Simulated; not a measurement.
System: Ag₂O, space group Pn-3m (No. 224) (cell built by us, not taken from a database).

Structure:
```
Ag O
1.0
     4.81249    0.00000    0.00000
     0.00000    4.81249    0.00000
     0.00000    0.00000    4.81249
Ag O
4 2
Direct
  0.75000 0.75000 0.75000
  0.75000 0.25000 0.25000
  0.25000 0.25000 0.75000
  0.25000 0.75000 0.25000
  0.00000 0.00000 0.00000
  0.50000 0.50000 0.50000
```

How it was computed, with an electronic-structure code: third-order Birch-Murnaghan fit to density functional energies at scaled volumes of the given relaxed cell, shape and atoms relaxed at each volume (as far as symmetry leaves them free); energies count from the fitted minimum; plane waves with PAW datasets, Γ-centred k mesh. Level: PBE, no spin polarisation.

wave cutoff 420 eV; k mesh 8×8×8; occupations Gaussian; smearing width 0.1 eV.

What does the calculation give for the energy above the minimum against volume? The volume takes the values 16.347, 16.904, 17.462, 18.019, 18.576, 19.133, 19.691, 20.434 Å³/atom.

A third-order Birch–Murnaghan fit gives V0 = 18.57 Å³/atom, B0 = 70 GPa and B′ = 5.2. The energy above the minimum is 75.9 meV/atom at volume 16.347 Å³/atom and 33.5 meV/atom at 20.434 Å³/atom; the lowest computed point is at volume 18.576 Å³/atom (0.0 meV/atom), and no other minimum shows.

```
volume (Å³/atom)  energy above the minimum (meV/atom)
          16.347                                 75.9
          16.904                                 39.8
          17.462                                 16.5
          18.019                                  3.8
          18.576                                  0.0
          19.133                                  3.5
          19.691                                 13.0
          20.434                                 33.5
```

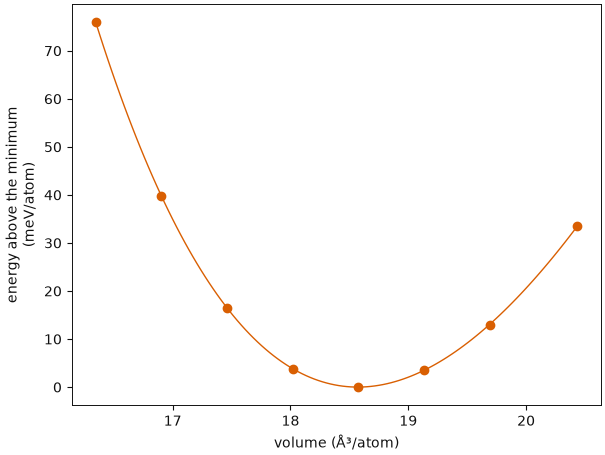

Keep in mind: a crossing between the sampled k points may be missed; no spin polarisation, a magnetic state may lie lower.

Wall time of the runs with 6 atoms in the input, where recorded: PBE single point (7 runs), 8 to 13 s each; PBE cell relaxation, 38 s. They ran on one thread of Arm Neoverse V1. Launch command: `dft run input.yaml --threads 1 --pin off --max-ram 2048MiB --backend cpu --events-out ev --progress --plain --runs-dir out`. The times give a sense of scale, and aren't a controlled comparison. The hosts were shared, so the times are rough. The program was a development build.
